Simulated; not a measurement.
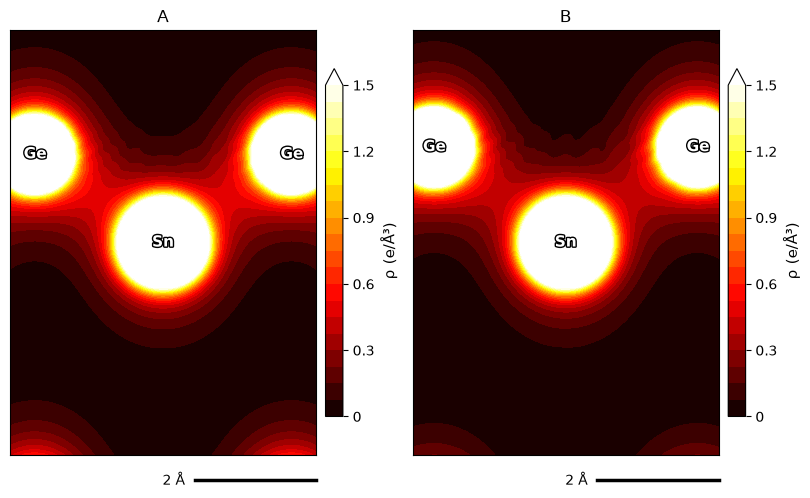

SnGe. The valence pseudo-density of two cells that differ in size and shape, on the (011̄) plane of each (indices in the axes of the calculation cell), at one length scale and on one colour scale: B has 29.5 Å³ an atom and A 25.8.

Theory: DFT, r2SCAN, plane waves, PAW.

The density is the valence pseudo-density of a PAW calculation; it isn't the true density close to the nuclei.

The larger cell:

```
Sn Ge
1.0
     0.00000    3.06559    3.06559
     3.13855    0.00000    3.06559
     3.13855    3.06559    0.00000
Sn Ge
1 1
Direct
  0.00000 0.00000 0.00000
  0.25000 0.25000 0.25000
```

The smaller cell: a = 4.222 Å, b = 4.222 Å, c = 4.105 Å, α = 60.91°, β = 60.91°, γ = 58.18°.

Q: What changes from the larger cell to the smaller?

A: From the larger cell to the smaller, the shortest Sn–Ge contact goes from 2.68 to 2.56 Å, and the density at its midpoint from 0.41 to 0.48 e/Å³; the pressure goes from −1.3 to 8 GPa.

Of two timed runs behind this (r2SCAN single point; inputs of 2 atoms), the shorter took 4.7 s of wall time and the longer 5.4 s, on 4 threads (processor not recorded). The program was a development build.
